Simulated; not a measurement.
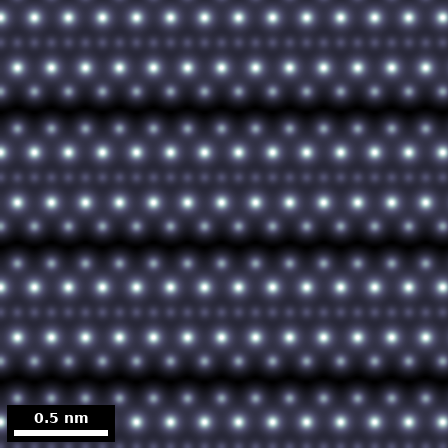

Map of the projected electrostatic potential of ThSeO. Computed as the sum of neutral-atom potentials (tabulated electron scattering factors, B = 0.3 Å²) projected along the beam and smoothed by 0.25 Å; brighter is more positive. The display is stretched by a gamma of 0.6; percentages refer to the linear signal.

Question: Measure the repeat of the pattern.

Answer: The pattern repeats on a rectangular net of 1.8 × 7.2 Å.

Question: What is the plane group of the image?

Answer: p2mg: mirror lines in one direction, glide lines across them, twofold points on the glide lines.

Question: How many columns does the smallest repeating cell hold, and how many levels of brightness?

Answer: 6 columns in the primitive cell of 13.0 Å², with 3 levels of brightness (about 100, 45, 15 % of the brightest, counted from the darkest point).

The crystal is ThSeO (P4/nmm, No. 129) seen along [210]. Atomic positions: the geometry relaxed at fixed volume with DFT PBE, spin-orbit coupling, plane waves, PAW.

The PBE fixed-volume relaxation with spin-orbit coupling behind this (6 atoms in its input) took 2.6 min on 8 threads (processor not recorded). The program was a development build.
